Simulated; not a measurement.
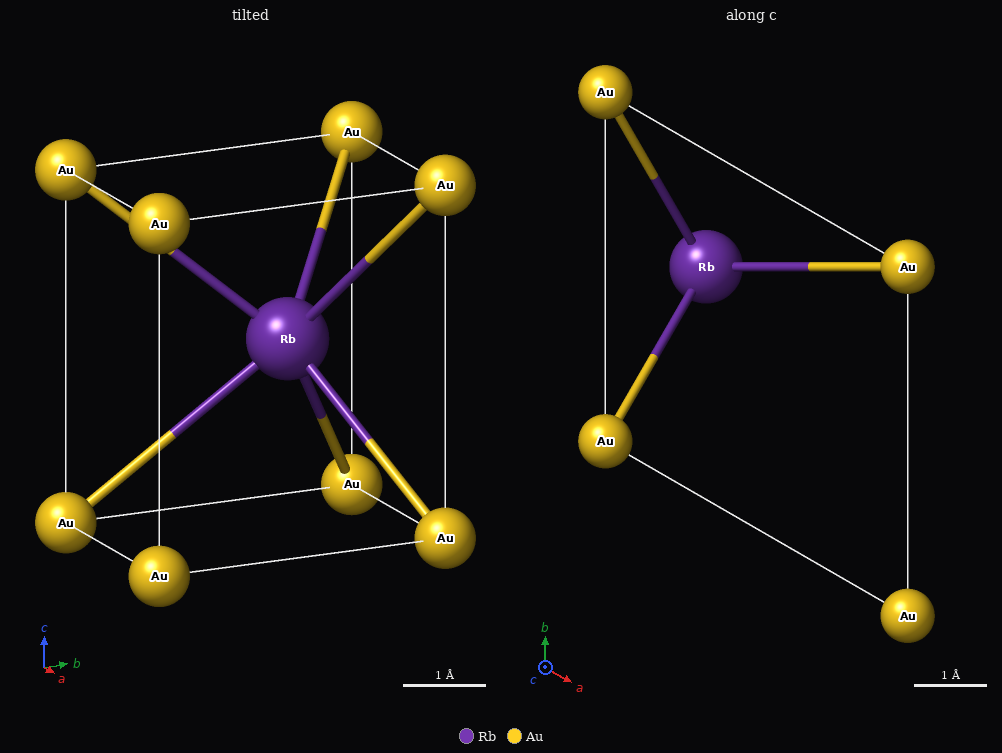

View slightly off an axis and along the c axis, drawn as a ball-and-stick model. The conventional unit cell is drawn as a box.

RbAu, tungsten carbide (WC) type, space group P-6m2 (No. 187), a = 4.853 Å, b = 4.853 Å, c = 4.375 Å, α = 90.00°, β = 90.00°, γ = 120.00°. Starting structure: a structure type filled with these elements by a generator (whether the compound takes this form wasn't checked). Earlier steps of the study may have refined or changed the cell and positions. It went into a calculation with the program.

This one geometry was computed with an electronic-structure code (DFT, plane waves, PAW) at four levels of theory: LDA, PBE, r2SCAN and PBE with spin-orbit coupling.

### Which level gives the highest pressure at this volume, and what does that say about its equilibrium volume?

Highest: PBE (0.0 GPa) and PBE with spin-orbit coupling (0.0 GPa), which points to the largest equilibrium volume. Lowest, with the smallest volume: LDA (-2.0 GPa). Levels within 0.5 GPa of each other can't be told apart.

### How does the band gap change with the level of theory?

LDA: a gap of 1.80 eV, indirect; PBE with spin-orbit coupling: a gap of 1.87 eV, indirect; PBE: a gap of 1.91 eV, indirect; r2SCAN: a gap of 2.18 eV, indirect.

### Collect the results in a table.

| level | cutoff (eV) | k-mesh of the run's cell | gap (eV) | pressure (GPa) |
| --- | --- | --- | --- | --- |
| LDA | 420 | 6×6×6 | 1.80 | -2.0 |
| PBE | 420 | 6×6×6 | 1.91 | 0.0 |
| r2SCAN | 500 | 6×6×6 | 2.18 | -0.7 |
| PBE with spin-orbit coupling | 420 | 6×6×6 | 1.87 | 0.0 |

Gaps are taken on the k-mesh, the band path or extra points of each run.

Wall-clock times with 2 atoms in the input: LDA single point, 22 s; PBE single point, 23 s; r2SCAN single point, 45 s; PBE single point with spin-orbit coupling, 48 s. They ran on one thread of Intel Xeon Platinum 8375C (Ice Lake). Launch command: `dft run input.yaml --threads 1 --pin off --max-ram 2048MiB --backend cpu --events-out ev --progress --plain --runs-dir out`. The times give a sense of scale, and aren't a controlled comparison. The hosts were shared, and the program was a development build.
